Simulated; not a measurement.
Band-structure calculation of ScAl3N4

The run: band-structure calculation of ScAl3N4 (P-43m, 8 atoms in the cell). Method and program: DFT PBE, scalar-relativistic, plane waves, PAW, no spin polarisation.

The structure was made by a generator, so it may or may not be a known phase. Figures and captions count atoms from 1; the log counts them from 0 in places.

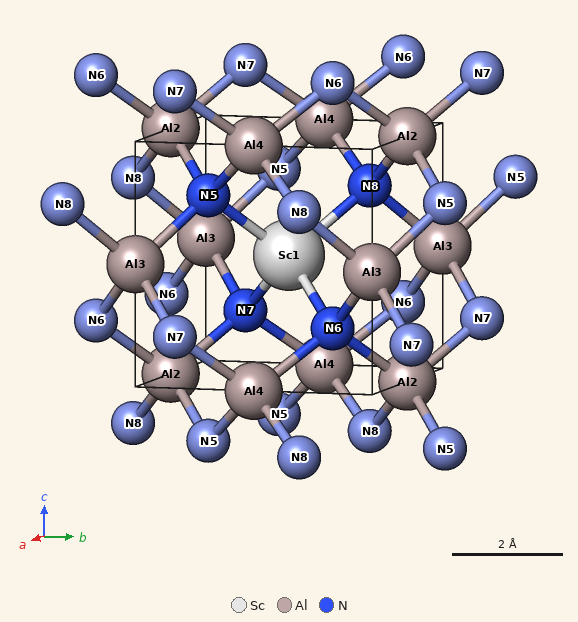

**Figure 1.** The input geometry (ball-and-stick view of the cell of the calculation, seen slightly off an axis; neighbours outside the cell are drawn fainter; atoms are numbered from 1 in the order of the input). Near neighbours in the crystal (not all of them lie inside the picture): Sc has 4 N at 2.06 Å; Al has 4 N at 1.93 Å; N has 3 Al at 1.93 Å and 1 Sc at 2.06 Å.

### Results in brief

- outcome: converged
- space group (tolerance 0.01 Å): P-43m (215)
- electrons treated: 40
- free energy: −5295.0004 eV
- Fermi energy: 8.831 eV
- gap on the k-point mesh: 3.26 eV
- gap on the band path: 3.26 eV
- pressure: −0.02 GPa
- largest force (length of the vector): 0.001 eV/Å
- hardware: 1 thread of Intel Xeon (Granite Rapids), 192 GiB of memory available, shared host
- wall time: 87 s
- peak memory: 0.5 GiB

### Input
```yaml
crystal:
  lattice:
    - [4.5289312456, 0.0, 0.0]
    - [0.0, 4.5289312456, 0.0]
    - [0.0, 0.0, 4.5289312456]
  atoms:
    - { symbol: Sc, position: [0.5, 0.5, 0.5] }
    - { symbol: Al, position: [0.5, 0.0, 0.0] }
    - { symbol: Al, position: [0.0, 0.0, 0.5] }
    - { symbol: Al, position: [0.0, 0.5, 0.0] }
    - { symbol: "N", position: [0.7627215589, 0.2372784411, 0.7627215589] }
    - { symbol: "N", position: [0.7627215589, 0.7627215589, 0.2372784411] }
    - { symbol: "N", position: [0.2372784411, 0.2372784411, 0.2372784411] }
    - { symbol: "N", position: [0.2372784411, 0.7627215589, 0.7627215589] }
basis:
  ecutwfc: 420
kpoints:
  mp_grid: { grid: [6, 6, 6] }
  band_path:
    path:
      - [[0.0, 0.0, 0.0], [0.0, 0.5, 0.0], [0.5, 0.5, 0.0], [0.0, 0.0, 0.0], [0.5, 0.5, 0.5], [0.0, 0.5, 0.0]]
      - [[0.5, 0.5, 0.5], [0.5, 0.5, 0.0]]
    npoints: 14
hamiltonian:
  xc: pbe
scf:
  occupations: { method: gaussian, width: 0.02 }
  n_extra_bands: 20
output:
  forces: true
  stress: true
  eigenvalues: true
  populations: true
  dos: { projected: true, de: 0.02, nscf_kmesh: { grid: [9, 9, 9] } }
  bader: true
  write_density: true
  write_potential: true
  elf: true
  volumetric_format: npy
```

Run as:
```bash
dft run input.yaml --threads 1 --pin off --max-ram 2560MiB --backend cpu --events-out ev --progress --plain --runs-dir out
```

### Output
```
scf.n_extra_bands = 20 over 20 filled bands (N_el = 40.0): the run solves 40 bands
Engine: dft, x86_64-unknown-linux-gnu
Pseudopotentials: kind: paw
Pseudopotential: Sc, paw, valence charge 11, recommended cutoff 420 eV (normal), Sc.paw
Pseudopotential: Al, paw, valence charge 3, recommended cutoff 420 eV (normal), Al.paw
Pseudopotential: N, paw, valence charge 5, recommended cutoff 420 eV (normal), N.paw
Functional definition: PBE
  parameter kappa = 0.804
  parameter beta = 0.06672455060314922
  exchange = pbe_x(kappa = kappa, mu = beta*pi^2/3)
  correlation = pbe_c(beta = beta)
Crystal: 8 atoms, lattice volume = 92.894 Å³
Basis set: ecut = 420 eV, 1839 PW (Γ), exchange–correlation on 64×64×64 points (8 copies of the dense FFT grid, shifted against one another)
Bands: 40, of which v1, the nominal top of the filled ones, is band 20 counted from 1 (19 counted from 0)
Symmetry: 24 space group operations
Space group: P-43m (ITA 215), of the structure as read, at distance tolerance 4.5e-5 Å
k-points: 20 of 216 (time reversal used)
Non-local potential: Sc, projectors of the file, l = 0: 3, l = 1: 2, l = 2: 3, l = 3: 1
Non-local potential: Al, projectors of the file, l = 0: 2, l = 1: 2, l = 2: 1
Non-local potential: N, projectors of the file, l = 0: 2, l = 1: 2, l = 2: 1
PAW form: soft (Blöchl's): semilocal exchange-correlation on the pseudo side does not see the compensation charge
PAW one-centre angular grid: Sc, 590 points (default); XC on 64 Gauss nodes
PAW one-centre angular grid: Al, 110 points (default); XC on 64 Gauss nodes
PAW one-centre angular grid: N, 110 points (default); XC on 64 Gauss nodes
Initial density: superposition of atomic densities (neutral atoms: chi_scale 0, normalization atom), corrected by the library's trained network
Initial wavefunctions: pseudopotential atomic-orbital guess
Functional: x = pbe(κ = 0.804, μ = 0.2195149727645171), c = pbe(β = 0.06672455060314922)
SCF iter   1: F=—  HF=-5295.001339 eV  |F-HF|=—  |Δ(HF+E_count)|=         —  Δρ=1.85e-3  dr2=6.10e-3  ethr=1.77e-3  ⟨swp⟩=5.8  Hψ=3904  notcnv=0  defer=24
preconditioner: auto → Resta (q_TF=auto, 2.371 Å⁻¹)  ε∞=3.4  [insulator: Δε(μ)=3.270 eV  Ē_g=13.986 eV  σ=0.020 eV  W_gap=1.00  n_scr=18 (ndim 8)  ℏωp=21.8 eV  f_vac=0.000  D(μ)=0.00/eV (n_scr^D=0)  ε∞_Penn≈3.4]
SCF iter   2: F=—  HF=-5295.000616 eV  |F-HF|=—  |Δ(HF+E_count)|=   7.23e-4  Δρ=1.07e-3  dr2=2.10e-3  ethr=1.53e-5  ⟨swp⟩=1.6  Hψ=985  notcnv=0  defer=166
SCF iter   3: F=—  HF=-5295.000460 eV  |F-HF|=—  |Δ(HF+E_count)|=   1.56e-4  Δρ=1.50e-4  dr2=1.86e-5  ethr=5.25e-6  ⟨swp⟩=2.0  Hψ=871  notcnv=0  defer=166
SCF iter   4: F=—  HF=-5295.000443 eV  |F-HF|=—  |Δ(HF+E_count)|=   1.69e-5  Δρ=5.01e-5  dr2=2.60e-6  ethr=4.64e-8  ⟨swp⟩=2.0  Hψ=808  notcnv=0  defer=166
SCF iter   5: F=—  HF=-5295.000444 eV  |F-HF|=—  |Δ(HF+E_count)|=   6.06e-7  Δρ=1.18e-5  dr2=1.61e-7  ethr=6.50e-9  ⟨swp⟩=2.3  Hψ=817  notcnv=0  defer=166
SCF iter   6: F=-5295.000444 eV  HF=-5295.000444 eV  |F-HF|=7.13e-10  |Δ(HF+E_count)|=   6.94e-8  Δρ=1.81e-6  dr2=2.80e-9  ethr=2.50e-10  ⟨swp⟩=12.1  Hψ=4985  notcnv=0
SCF 1 converged in 6 iterations: F = -5295.000444 eV  dr2 = 2.80e-9
  greatest PAW one-centre occupation: 0.998 electrons in one spin orbital (limit 2), on the Sc atom at site 0 (counted from 0), in its partial waves of l = 0
NSCF: frozen V_eff on 86 k-points
NSCF: frozen V_eff on 35 k-points
SCF converged after 6 iterations
Free energy (F): -5295.000444 eV
Harris-Foulkes:  -5295.000444 eV  (|F-HF|=7.13e-10)
Internal energy: -5295.000444 eV  (E = F + TS)
E sigma→0 (E₀):  -5295.000444 eV
Fermi energy:    8.830799 eV
--- Per-component energies (eV) ---
  E_band       = -106.526242
  E_kinetic    = 868.844891
  E_local      = -1854.597509  (includes V_loc(G=0)·N_el)
  E_nonlocal   = 291.966903
  E_hartree    = 660.295191
  E_xc         = -470.371196
  E_vxc        = -530.079733  (∫ρ·V_xc dr)
  E_paw        = -2866.854600  (= ΣΔE_a)
  E_vpaw       = -203.251464  (= ΣTr[D̂ρ^β])
  E_aug_tail   = 0.000399  (compensation charges beyond the density's cutoff)
  E_ewald      = -1924.284523
  E_smearing   = -0.000000  (= −TS)
  E_closure    = -0.000000  (closes the sum)
  Σ components = -5295.000444   (vs F -5295.000444, Δ=0.00e0)
--- Forces (eV/Å), atoms counted from 1 ---
  atom   1  Sc     0.00000000    -0.00000000     0.00000000
  atom   2  Al     0.00000000    -0.00000000    -0.00000000
  atom   3  Al     0.00000000     0.00000000     0.00000000
  atom   4  Al     0.00000000    -0.00000000     0.00000000
  atom   5  N     -0.00030071     0.00030071    -0.00030071
  atom   6  N     -0.00030071    -0.00030071     0.00030071
  atom   7  N      0.00030071     0.00030071     0.00030071
  atom   8  N      0.00030071    -0.00030071    -0.00030071
  max |Σ_I F_I| component: 2.02e-16 eV/Å
--- Stress (GPa, compression-positive) ---
       -0.017351       0.000000      -0.000000
        0.000000      -0.017351      -0.000000
       -0.000000      -0.000000      -0.017351
  P = ⅓ Tr σ = -0.0174 GPa (-0.174 kbar)
--- Band table (eV; the first three rows and the last of 20) ---
  k-point 0: bands = ["-39.4592", "-18.2501", "-18.2501", "-18.2501", "-6.9271", "-4.6658", "-4.6658", "-4.6658", "2.2772", "2.2772", "4.5097", "5.3793", "5.3793", "5.3793", "6.1603", "6.1603", "6.1603", "6.7774", "6.7774", "6.7774", "10.4618", "10.4618", "10.4618", "10.7029", "12.0157", "12.0157", "15.8591", "15.8591", "15.8591", "17.1266", "17.1266", "18.9993", "19.9388", "19.9388", "20.2386", "20.2386", "20.2386", "21.3650", "21.3650", "21.3650"]
  k-point 1: bands = ["-39.4591", "-18.2536", "-18.2497", "-18.2497", "-6.8058", "-4.8491", "-4.6638", "-4.6638", "2.4189", "2.4859", "4.5294", "5.0723", "5.2251", "5.2251", "5.8991", "6.1180", "6.1180", "6.5287", "6.8536", "6.8536", "10.6456", "10.7892", "10.7892", "11.3270", "12.1316", "12.2585", "15.6029", "15.8848", "15.8848", "17.0588", "17.3174", "19.1445", "19.4433", "19.7750", "19.8888", "20.1822", "20.1822", "20.8354", "20.8354", "21.6049"]
  k-point 2: bands = ["-39.4590", "-18.2605", "-18.2489", "-18.2489", "-6.4683", "-5.3054", "-4.6597", "-4.6597", "2.8211", "3.0611", "4.3751", "4.5770", "5.0074", "5.0074", "5.0295", "5.9122", "5.9122", "6.3350", "7.0837", "7.0837", "11.2662", "11.4186", "11.4186", "12.2434", "12.6122", "12.6959", "15.0028", "16.0798", "16.0798", "16.9049", "17.8608", "18.1829", "18.9625", "19.2868", "19.2868", "19.3346", "19.9386", "20.4832", "20.4832", "21.5971"]
  k-point 19: bands = ["-39.4584", "-18.2588", "-18.2588", "-18.2588", "-5.2547", "-5.2547", "-5.2547", "-5.1590", "2.0174", "2.0174", "2.0174", "3.6303", "6.3130", "6.3130", "6.5659", "6.5659", "6.5659", "6.9198", "6.9198", "6.9198", "12.4049", "12.4049", "13.0879", "13.0879", "13.0879", "14.4697", "14.4697", "14.4697", "16.2268", "17.3947", "17.3947", "17.3947", "17.4774", "17.4774", "17.4774", "18.0951", "20.1815", "20.1815", "20.6269", "20.6269"]
--- Löwdin populations: 8 sites ---
  site symbol       q [e]
     0     Sc      9.9400
     1     Al      2.0085
     2     Al      2.0085
     3     Al      2.0085
     4      N      5.9489
     5      N      5.9489
     6      N      5.9489
     7      N      5.9489
  spilling = 0.005974 (of n_electrons = 40.000000)
--- Bader charges: 8 sites ---
  site symbol  charge [e]  shift [e]
     0     Sc      1.8059     0.0023
     1     Al      2.4053     0.0010
     2     Al      2.4053     0.0010
     3     Al      2.4053     0.0010
     4      N     -2.2555     0.0002
     5      N     -2.2555     0.0002
     6      N     -2.2554     0.0002
     7      N     -2.2554     0.0002
  estimated error of the sums over rays = 6.2e-4 e
```

### File bader_charges.tsv
```
# site	symbol	x_ang	y_ang	z_ang	partial_charge_e	electrons	volume_ang3	relative_density_drop	shared_charge_e	partial_wave_shift_e
# quadrature_error_electrons = 6.2e-4
0	Sc	2.2645	2.2645	2.2645	1.80586	19.19414	9.58	-	1.80586	0.00231
1	Al	2.2645	0.0000	0.0000	2.40531	10.59469	4.32	-	2.40531	0.00104
2	Al	0.0000	0.0000	2.2645	2.40533	10.59467	4.32	-	2.40533	0.00104
3	Al	0.0000	2.2645	0.0000	2.40530	10.59470	4.32	-	2.40530	0.00104
4	N	3.4543	1.0746	3.4543	-2.25549	9.25549	17.59	-	-2.25549	0.00020
5	N	3.4543	3.4543	1.0746	-2.25548	9.25548	17.59	-	-2.25548	0.00020
6	N	1.0746	1.0746	1.0746	-2.25542	9.25542	17.59	-	-2.25542	0.00020
7	N	1.0746	3.4543	3.4543	-2.25542	9.25542	17.59	-	-2.25542	0.00020
```

### File populations.tsv
```
# site	symbol	l	j	q
# orbitals = lowdin
# n_electrons = 40.000000
# spilling = 0.005974
0	Sc	0_3S	-	1.923967
0	Sc	0_4S	-	0.375470
0	Sc	1_3P	-	5.970495
0	Sc	2_3D	-	1.670029
1	Al	0_3S	-	0.597567
1	Al	1_3P	-	1.410957
2	Al	0_3S	-	0.597567
2	Al	1_3P	-	1.410957
3	Al	0_3S	-	0.597567
3	Al	1_3P	-	1.410957
4	N	0_2S	-	1.439788
4	N	1_2P	-	4.509088
5	N	0_2S	-	1.439788
5	N	1_2P	-	4.509088
6	N	0_2S	-	1.439788
6	N	1_2P	-	4.509088
7	N	0_2S	-	1.439788
7	N	1_2P	-	4.509088
```

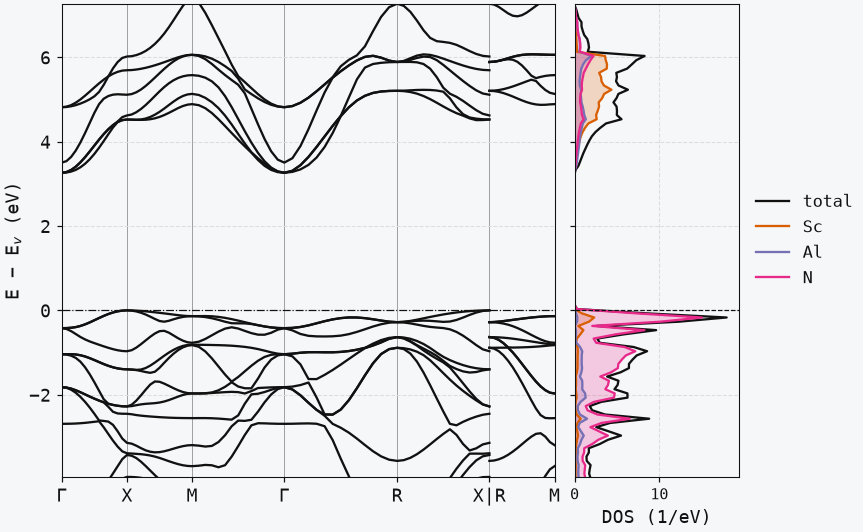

**Figure 2.** Band structure along Γ–X–M–Γ–R–X|R–M and density of states (projected on Löwdin-orthogonalised atomic shells), with energies from the valence-band top. There is a gap of 3.26 eV on this path, indirect, from X to Γ.

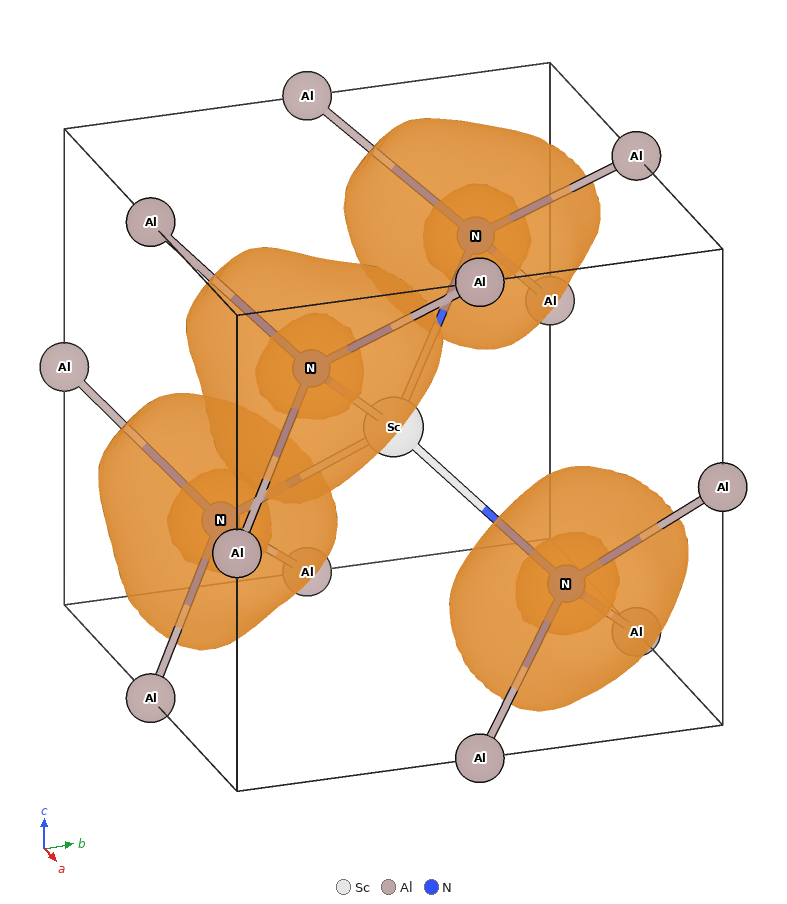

**Figure 3.** Isosurface of the electron localisation function at 0.7 (orange), seen at an oblique angle. Core shells and regions of very low density are left out. Sticks mark near contacts. The outline is the cell set on symmetry axes. Values along some short contacts: Al–N (1.93 Å): the ELF is about 0.85 at the midpoint. Sc–N (2.06 Å): the ELF is about 0.25 at the midpoint. The plotted fields are those of the smooth pseudo-waves, so they aren't physical inside the PAW spheres.

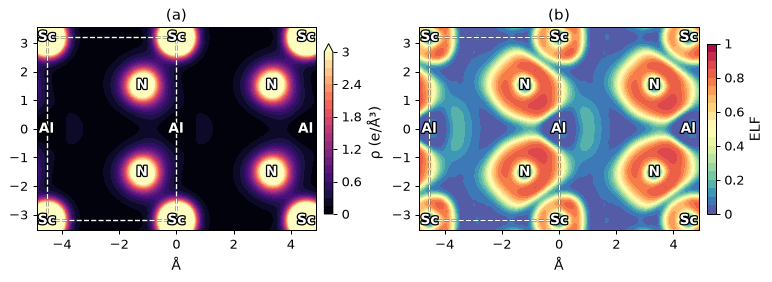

**Figure 4.** (a) valence electron density; (b) ELF on the (101̄) plane of the conventional cell. The section cuts through Sc, Al and N sites. Al–N (1.93 Å): ρ at the midpoint is about 0.63 e/Å³; the ELF is about 0.85 at the midpoint. Sc–N (2.06 Å): the density is about 0.63 e/Å³ at the midpoint; the ELF is about 0.25 at the midpoint. Away from the nuclei the density in this plane falls to 0.04 e/Å³ at its lowest. The strong features right at Sc lie inside the PAW spheres (semicore, d or f shells) and say nothing about bonding.

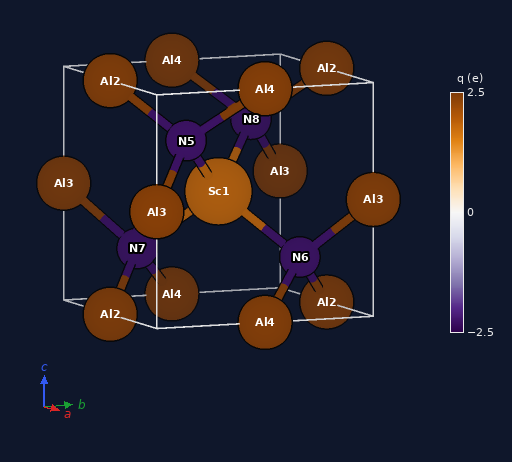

**Figure 5.** Bader charges, as the colour of each atom (ball-and-stick view of the cell of the calculation, seen slightly off an axis; atoms are numbered from 1 in the order of the input). By element: Sc +1.81, Al +2.41 and N −2.26 e.
